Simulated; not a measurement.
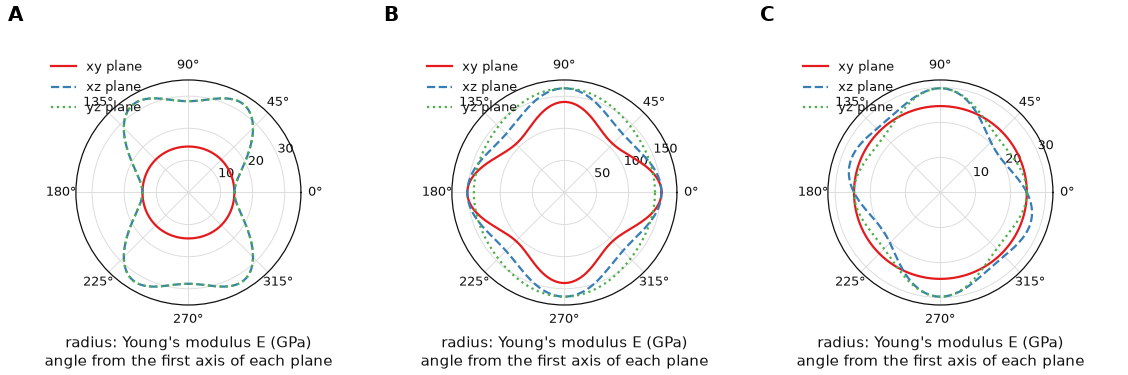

Each panel shows the Young's modulus as a function of direction in the xy, xz and yz planes for one of these solids: LiCl, R3m (No. 160), 21.0 Å³/atom, ions relaxed; NaH, P6_3/mmc (No. 194), 16.6 Å³/atom, ions relaxed; Si, Cmmm (No. 65), 21.0 Å³/atom, ions relaxed.

How it was computed, with an electronic-structure code: elastic stress-strain coefficients at zero temperature from small strains of the given cell, Voigt order xx yy zz yz xz xy, Cartesian axes of the cell vectors; plane waves with PAW datasets, Γ-centred k mesh. Level: PBE, no spin polarisation.

Question: Match the panels to the solids.

Answer: A is NaH (E along x, y, z: 14.3, 14.3, 28.4 GPa); B is Si (E along x, y, z: 151, 141, 162 GPa); C is LiCl (E along x, y, z: 24.7, 24.7, 29.7 GPa).

For Si, limits of the calculation: a crossing between the sampled k points may be missed.

Run times: 3 timed runs behind this (PBE elastic-constant; inputs of 4 to 8 atoms) took 23 s to 29 min of wall time each, on one thread of Arm Neoverse V1 or Intel Xeon 6975P-C (Granite Rapids). The hosts were shared with other jobs. The program was a development build.
